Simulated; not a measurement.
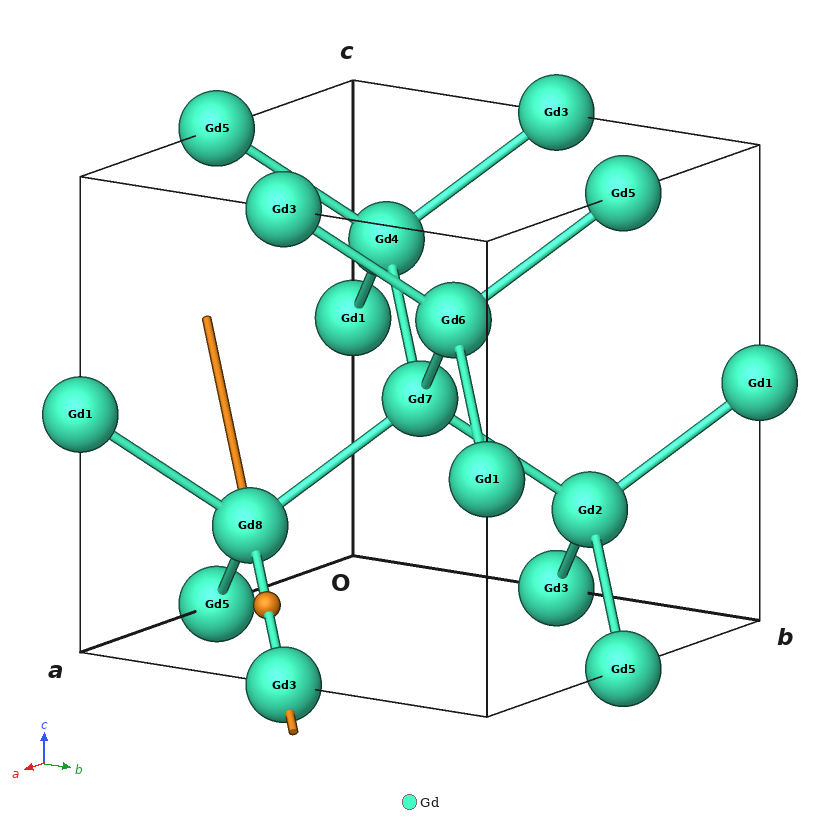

For Gd, the end point of a relaxation with DFT, PBE, PAW with the program's default frozen-core files, scalar-relativistic; the starting structure was generated, so it need not be a known form of this composition: the coloured rod is the axis of a symmetry operation of the crystal, the small sphere its inversion point. Symmetry computed with spglib at a tolerance of 0.002 Å; standard conventional cell.

a = 6.990 Å, b = 6.990 Å, c = 6.990 Å, α = 90.00°, β = 90.00°, γ = 90.00°.

| atom | x | y | z |
| --- | --- | --- | --- |
| Gd1 | 0.0000 | 0.0000 | 0.5000 |
| Gd2 | 0.2500 | 0.7500 | 0.2500 |
| Gd3 | 0.0000 | 0.5000 | 0.0000 |
| Gd4 | 0.2500 | 0.2500 | 0.7500 |
| Gd5 | 0.5000 | 0.0000 | 0.0000 |
| Gd6 | 0.7500 | 0.7500 | 0.7500 |
| Gd7 | 0.5000 | 0.5000 | 0.5000 |
| Gd8 | 0.7500 | 0.2500 | 0.2500 |

Take the operation x, y, z → z+3/4, −x+5/4, y−1/4.

### What kind of operation is it, and where does it lie?

It is a −3 rotoinversion axis with its inversion point at (7/8, 3/8, 1/8), along [−1 −1 1].

### Onto which atom does it carry each atom (up to whole multiples of a, b and c)?

Gd1 → Gd4, Gd2 → Gd1, Gd3 → Gd8, Gd4 → Gd5, Gd5 → Gd6, Gd6 → Gd7, Gd7 → Gd2, Gd8 → Gd3.

### What is the crystal's space group?

No. 227, Fd-3m, origin choice 1.

The run behind this (2 atoms in its input) took 99 s of wall time on one thread (processor not recorded). The program was a development build.
